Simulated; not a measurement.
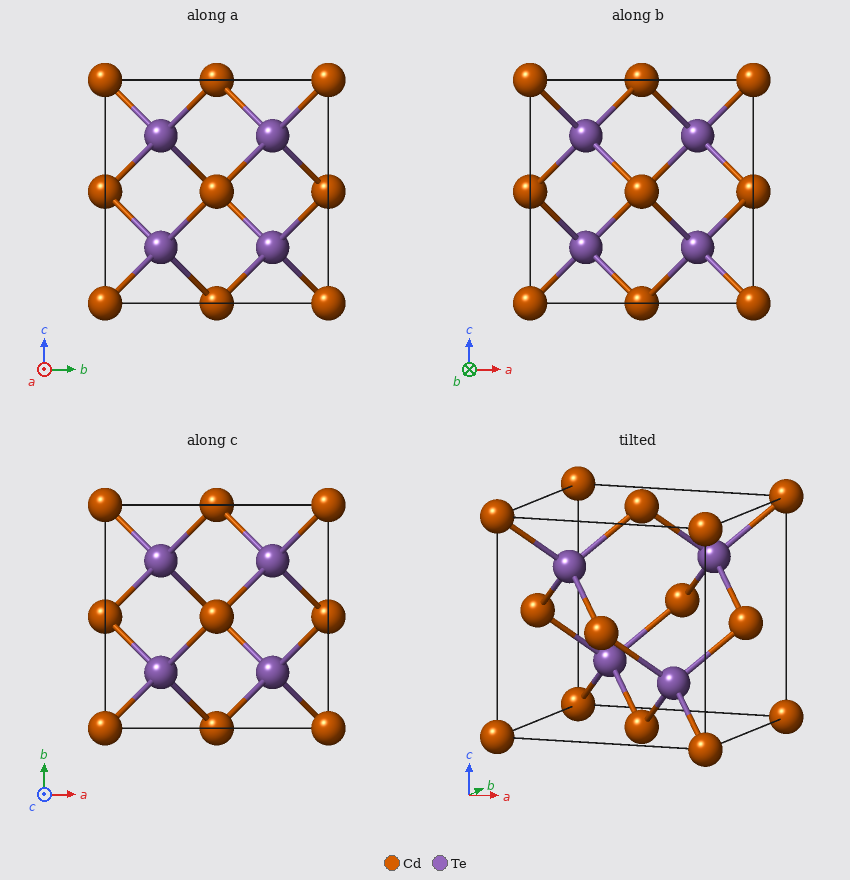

View along the a axis, along the b axis, along the c axis and slightly off an axis, drawn as a ball-and-stick model. The conventional unit cell is drawn as a box.

Lattice parameters: a = 6.560 Å, b = 6.560 Å, c = 6.560 Å, α = 90.00°, β = 90.00°, γ = 90.00°.

**Give the structure in the form of a table of Wyckoff sites.**

Space group F-43m (No. 216).
| atom | site | x | y | z |
| --- | --- | --- | --- | --- |
| Cd | 4a | 0.0000 | 0.0000 | 0.0000 |
| Te | 4d | 0.2500 | 0.2500 | 0.7500 |

The structure comes from a structure type filled with these elements by a generator (whether the compound takes this form wasn't checked). Earlier steps of the study, as a rule a relaxation of our own, may have changed the cell and positions, so they can lie some per cent off the listed ones. It was run through an electronic-structure code as a DFT input.

Timing: the PBE single point behind this (2 atoms in its input) needed 0.55 s (wall time) on 4 threads of Arm Neoverse V2, with a peak memory of 0.31 GiB. The host was shared with other jobs. The program was a development build.
